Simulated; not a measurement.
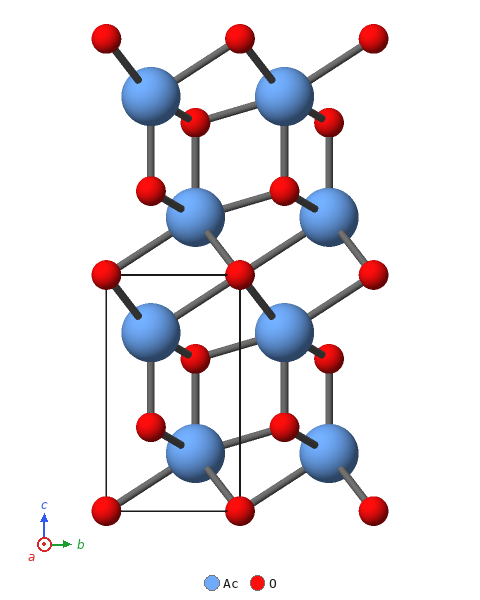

Projection along an edge of the hexagonal mesh, stacking direction c upwards. Every atom sits on one of the three columns of the mesh; call them A, B, C in the order in which they first turn up. The sequence starts with the first layer at or above the cell's origin.

System Ac2O3; source of the atomic positions: the end point of a relaxation in a fixed cell with the program, DFT PBEsol, scalar-relativistic, plane waves, PAW.

Q: List the layers of one repeat.

A: O(A) – Ac(B) – O(C) – O(B) – Ac(C) (five layers in 6.22 Å).

Heights of the layers:

| layer | atoms (column) | height (Å) | to next (Å) |
| --- | --- | --- | --- |
| 1 | O(A) | 0.00 | 1.52 |
| 2 | Ac(B) | 1.52 | 0.69 |
| 3 | O(C) | 2.21 | 1.80 |
| 4 | O(B) | 4.01 | 0.69 |
| 5 | Ac(C) | 4.70 | 1.52 |

Timing: a run of the PBEsol relaxation behind this (5 atoms in its input) needed 9.6 s of wall time on 4 threads of Arm Neoverse V2, with a peak memory of 0.71 GiB. The host was shared with other jobs. The program was a development build.
